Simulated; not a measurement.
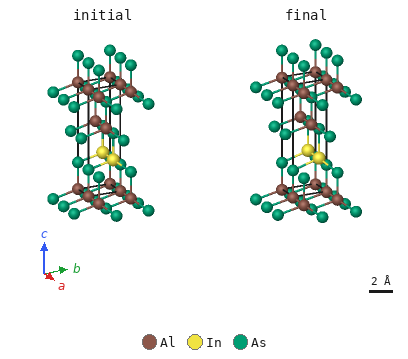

The structure of solid Al2InAs3 (a generated structure, set up in P3m1) before (left) and after (right) a relaxation, at one scale.

The picture is a ball-and-stick view of the cell of the calculation, repeated 2 × 1 × 1 with one cell outlined, seen slightly off an axis.

Method: DFT, PBE, plane waves, PAW. Settings: plane-wave cutoff 420 eV; k-point mesh 6 × 6 × 4; occupations fermi dirac; smearing width 0.02 eV; no spin polarisation; cell and atoms relaxed; force threshold 0.005 eV/Å.

Question: Describe what moved and what it gained.

Answer: Over 4 accepted moves (5 points after the start) the energy falls by 0.990 eV per cell of the calculation. Largest force component: 1.9 eV/Å at the start, 0.0035 eV/Å at the end. The pressure goes from 13.33 to 0.04 GPa. The SCF was repeated once at an unchanged geometry on a basis and grid sized afresh for the cell, which shifted the energy by 7.0 meV per cell of the calculation at most. The atom that moves furthest relative to the cell is an As atom (0.15 Å along −c). By element the largest moves are As 0.15 Å, Al 0.07 Å, In 0.02 Å. Cell: a = b 3.958 → 4.154 Å (+5.0 %), c 9.695 → 10.187 Å (+5.1 %). Volume +15.8 %. Some distances before and after: As–In 2.424 → 2.669 Å, As–In 2.424 → 2.606 Å, Al–As 2.424 → 2.522 Å, Al–As 2.424 → 2.486 Å. Among the angles between lasting bonds that change: As–In–As 109.5° → 105.7°, In–As–In 109.5° → 105.7°, As–In–As 109.5° → 113.0°. The space group stays P3m1 (No. 156).

Run time: the PBE relaxation behind this (6 atoms in its input) took 5.7 s of wall time on 4 threads of AMD EPYC 9B45 (Zen 5), with a peak memory of 0.56 GiB. The command was `dft run input.yaml --threads 4 --pin off --max-ram 6451MiB --backend cpu --events-out ev --progress --plain --runs-dir out`. The host was shared, so the time is rough. The program was a development build.
